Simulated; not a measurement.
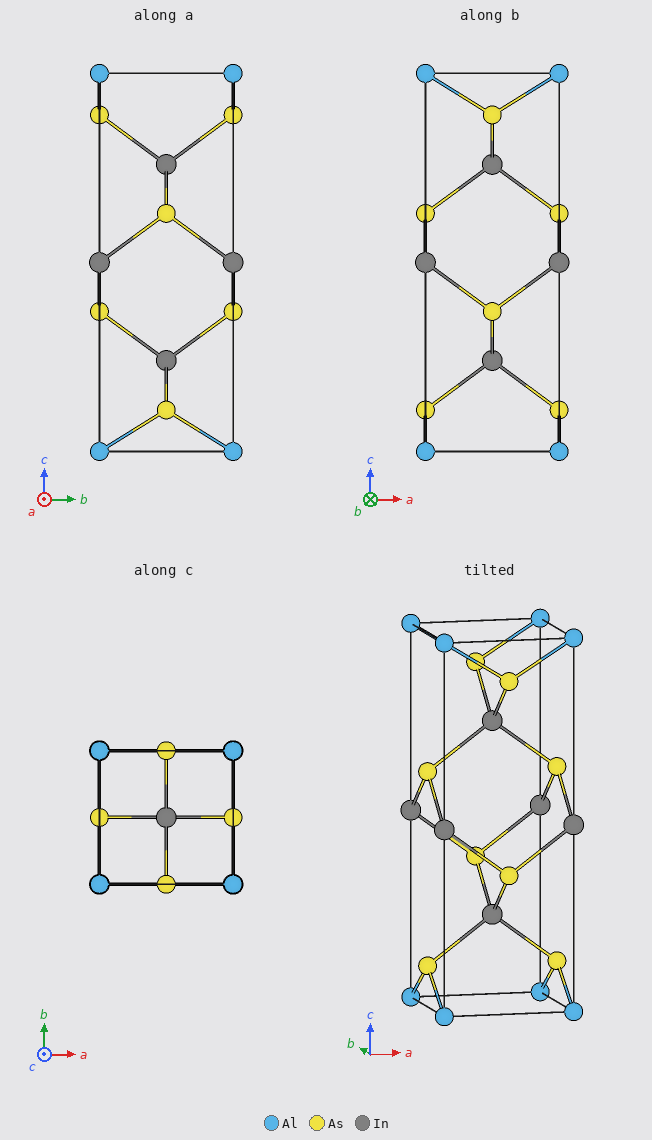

View along the a axis, along the b axis, along the c axis and slightly off an axis, drawn as a ball-and-stick model. The conventional unit cell is drawn as a box.

Lattice parameters: a = 4.239 Å, b = 4.239 Å, c = 11.996 Å, α = 90.00°, β = 90.00°, γ = 90.00°.

Express the structure as a table of Wyckoff sites, with free fractional coordinates to two decimals.

Space group P-4m2 (No. 115).
```csv
atom,site,x,y,z
Al,1a,0.00,0.00,0.00
As,2g,0.00,0.50,0.11
In,2f,0.50,0.50,0.24
As,2g,0.50,0.00,0.37
In,1d,0.00,0.00,0.50
```

The structure was taken from a structure type filled with these elements by a generator (whether the compound takes this form wasn't checked). Relaxation method: DFT, r2SCAN, plane waves, PAW.

Time and hardware: the r2SCAN relaxation behind this (8 atoms in its input) needed 65 s (wall time) on 4 threads of Arm Neoverse V2, with a peak memory of 1 GiB. The host was shared, and the program was a development build.
